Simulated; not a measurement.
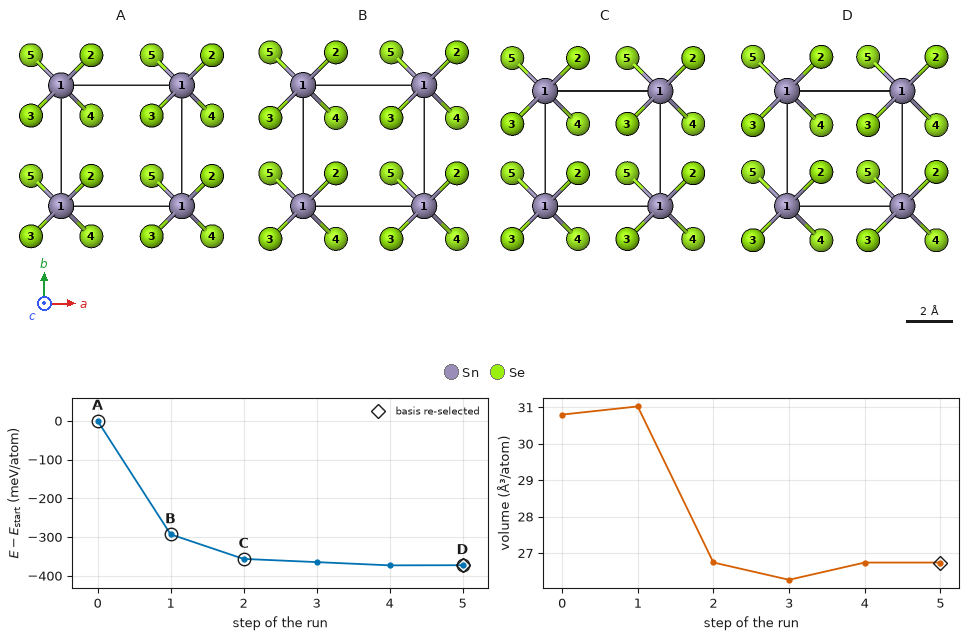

Frames of a relaxation of crystalline SnSe₄ (a generated structure, set up in P-43m) (coarse preliminary run), marked on the history of the run. The picture is a ball-and-stick view of the cell of the calculation, seen along the c axis.

Computed with DFT PBE, scalar-relativistic, plane waves, PAW.

The input:
```yaml
crystal:
  lattice:
    - [5.3603027, 0.0, 0.0]
    - [0.0, 5.3603027, 0.0]
    - [0.0, 0.0, 5.3603027]
  atoms:
    - { symbol: Sn, position: [0.0, 0.0, 0.0] }
    - { symbol: Se, position: [0.25, 0.25, 0.25] }
    - { symbol: Se, position: [0.75, 0.75, 0.25] }
    - { symbol: Se, position: [0.25, 0.75, 0.75] }
    - { symbol: Se, position: [0.75, 0.25, 0.75] }
basis:
  ecutwfc: 420
kpoints:
  mp_grid: { grid: [4, 4, 4] }
hamiltonian:
  xc: pbe
scf:
  occupations: { method: gaussian, width: 0.1 }
  lower_state_search: "off"
output:
  forces: true
  stress: true
  eigenvalues: true
relax:
  adjacent_minimum: "off"
  f_tol: 0.04
  max_steps: 70
  cell: { stress_tol: 0.4 }
```

Run as
```bash
dft run input.yaml --threads 1 --pin off --max-ram 2560MiB --backend cpu --events-out ev --progress --plain --runs-dir out
```

What happens along the run?

Over 4 accepted moves (5 points after the start) the energy falls by 372 meV per atom. Largest force component: 2.1 eV/Å at the start, 0.021 eV/Å at the end. Pressure: 8.43 GPa at the start and 0.19 GPa at the end. The SCF was repeated once at an unchanged geometry on a basis and grid sized afresh for the cell, which shifted the energy by 0.4 meV per atom at most. The largest moves relative to the cell, 0.41 Å, are those of Se2, Se3, Se4 and Se5. Se3 goes along [−1 −1 1]. Sn stays in place. Cell: a = b = c 5.360 → 5.114 Å (−4.6 %). Volume −13.2 %. Among the contacts that change: Se2–Se3 3.790 → 2.944 Å, Sn1–Se2 2.321 → 2.626 Å. The space group stays P-43m (No. 215). The run took 78 s on 1 thread of Intel(R) Xeon(R) Processor @ 2.50GHz (Skylake/Cascade Lake), on a shared host, peak memory 0.41 GiB. Energy changes below include the shifts from bases selected anew. From step 0 to 1: Se atoms move most (0.20 Å), volume +0.7 %, energy −293 meV per atom. From step 1 to 2: Se atoms move most (0.13 Å), volume −13.8 %, energy −63.5 meV per atom. From step 2 to 5: Se atoms move most (0.10 Å), energy −16.3 meV per atom.

| step | E − E(0), meV/atom | largest force component, eV/Å | pressure, GPa | volume, Å³/atom | note |
| --- | --- | --- | --- | --- | --- |
| 0 | 0.00 | 2.1054 | 8.43 | 30.803 |  |
| 1 | -292.76 | 0.3057 | -1.37 | 31.028 |  |
| 2 | -356.22 | 0.2546 | 1.32 | 26.744 |  |
| 3 | -364.48 | 0.1712 | 1.55 | 26.269 |  |
| 4 | -372.86 | 0.0216 | 0.21 | 26.742 |  |
| 5 | -372.48 | 0.0214 | 0.19 | 26.742 | same geometry, new basis |
